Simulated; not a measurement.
Al10Cu7

```cif
data_structure
_symmetry_space_group_name_H-M 'P 1'
_symmetry_Int_Tables_number 1
_cell_length_a 6.1906
_cell_length_b 6.1929
_cell_length_c 7.8619
_cell_angle_alpha 108.381
_cell_angle_beta 107.124
_cell_angle_gamma 100.552
_cell_volume 260.39
loop_
_atom_site_label
_atom_site_type_symbol
_atom_site_fract_x
_atom_site_fract_y
_atom_site_fract_z
_atom_site_occupancy
Al1 Al 0.47039 0.53019 0.99419 1
Al2 Al 0.99667 0.98933 0.50786 1
Al3 Al 0.19868 0.46479 0.62900 1
Al4 Al 0.73210 0.00036 0.15743 1
Al5 Al 0.81135 0.50638 0.33203 1
Al6 Al 0.32597 0.00145 0.85340 1
Al7 Al 0.79869 0.56626 0.82489 1
Al8 Al 0.29314 0.05777 0.31778 1
Al9 Al 0.18212 0.43622 0.18798 1
Al10 Al 0.68213 0.93912 0.69773 1
Cu1 Cu 0.50803 0.49892 0.49412 1
Cu2 Cu 0.01609 0.99859 0.99356 1
Cu3 Cu 0.74639 0.27901 0.99189 1
Cu4 Cu 0.25666 0.76376 0.49359 1
Cu5 Cu 0.75009 0.23921 0.50364 1
Cu6 Cu 0.05091 0.28323 0.82994 1
Cu7 Cu 0.55962 0.78677 0.33434 1
```

Space group P1; a generated structure, not necessarily the stable one; computed without spin polarisation.

Theory: DFT r2SCAN, scalar-relativistic, plane waves, PAW.

The density is the valence pseudo-density of a PAW calculation; it isn't the true density close to the nuclei.

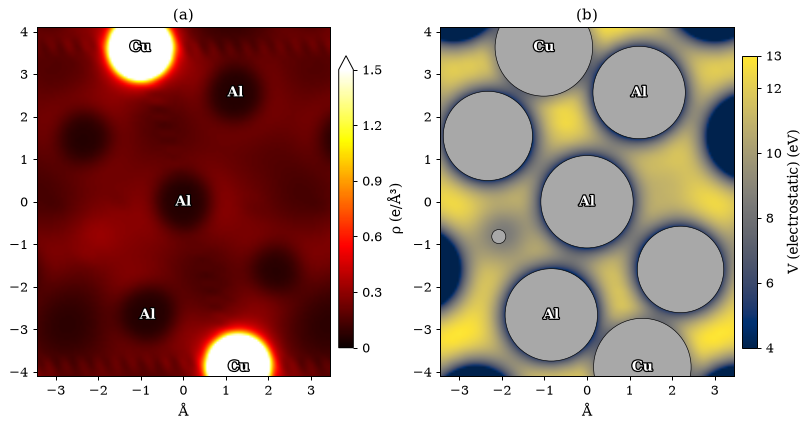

Figure 1. (a) valence electron density; (b) electrostatic potential (local pseudopotential plus Hartree) felt by an electron on the (010) plane of the conventional cell. Grey discs cover the atomic cores in the potential map.

**Read the bonding off the picture.**

The plane passes through Al and Cu nuclei. Atoms just off the plane (Al, 0.3 Å away) can leave unmarked features too. Al–Cu (2.47 Å): ρ at the midpoint is about 0.31 e/Å³. Between the atoms the lowest density in this plane is 0.08 e/Å³. Outside the cores the potential energy rises away from the atoms and is highest about 1.9 Å from the nearest atoms; its zero is arbitrary.

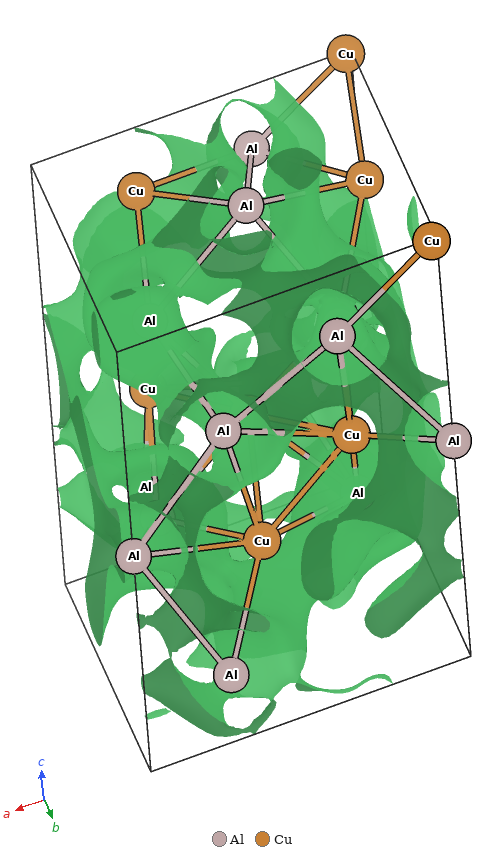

Figure 2. Isosurface of the electron localisation function at 0.55 (green), seen at an oblique angle. Core shells and regions of very low density are left out. Sticks mark near contacts.

**What do the ELF domains correspond to?**

The ELF exceeds this value in one network that runs through the whole crystal, counted in one cell of 17 atoms. Regions shared between cells count once. Along the contacts the grid gives the following. Al–Cu (2.32 Å): the ELF peaks at about 0.70 between the atoms. Cu–Cu (2.39 Å): the ELF is about 0.25 at the midpoint: no shared electron pair shows on this line.

**Does the calculation give a band gap?**

It has no gap at the Fermi level in this calculation.

Cost: a run of the r2SCAN single point behind this (17 atoms in its input) needed 3.7 min on 4 threads of Intel Xeon Platinum 8488C (Sapphire Rapids), with a peak memory of 2.6 GiB. The command was `dft run input.yaml --threads 4 --pin off --max-ram 9216MiB --backend cpu --events-out ev --progress --plain --runs-dir out`. The host was shared with other jobs. The program was a development build.
